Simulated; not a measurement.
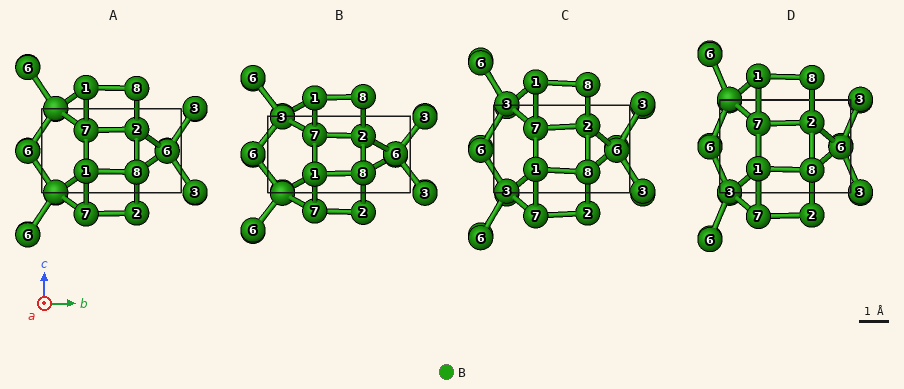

4 geometries from one relaxation of solid B (a generated structure, set up in P4_322) (coarse preliminary run), in shuffled order. A ball-and-stick model of the cell of the calculation, seen along the a axis.

The calculation used DFT PBE, scalar-relativistic, plane waves, PAW. Settings: plane-wave cutoff 420 eV; k-point mesh 4 × 4 × 6; occupations gaussian; smearing width 0.1 eV; no spin polarisation; cell and atoms relaxed; force threshold 0.04 eV/Å; at most 70 steps.

Q: Order the frames from highest to lowest energy.

A: B, A, C, D. They are steps 0, 2, 3, 12, at +3.782 eV per cell of the calculation, +1.724 eV per cell of the calculation, +0.746 eV per cell of the calculation relative to the last. The energy falls by 3.782 eV per cell of the calculation in 10 accepted moves (12 points after the start). The largest force component goes from 1.4 to 0.0083 eV/Å. Pressure: 21.65 GPa at the start and −0.07 GPa at the end. The SCF was repeated twice at an unchanged geometry on a basis and grid sized afresh for the cell, which shifted the energy by 74.4 meV per cell of the calculation at most. The largest moves relative to the cell, 0.21 Å, are those of B atoms. Cell: a = b 4.941 → 4.538 Å (−8.2 %), c 2.642 → 3.209 Å (+21.5 %). Volume +2.5 %. Some distances before and after: B–B 2.502 → 2.115 Å, B–B 1.684 → 1.855 Å, B–B 1.634 → 1.788 Å, B–B 1.698 → 1.653 Å. Bond angles that change, for instance: B–B–B 104.6° → 134.1°, B–B–B 97.3° → 75.7°, B–B–B 131.9° → 126.3°. The space group stays P4_322 (No. 95).

Time and hardware: the PBE cell relaxation behind this (8 atoms in its input) took 37 s of wall time on one thread of Arm Neoverse V2, with a peak memory of 0.32 GiB. Command: `dft run input.yaml --threads 1 --pin off --max-ram 2560MiB --backend cpu --events-out ev --progress --plain --runs-dir out`. The host was shared, so the time is rough. The program was a development build.
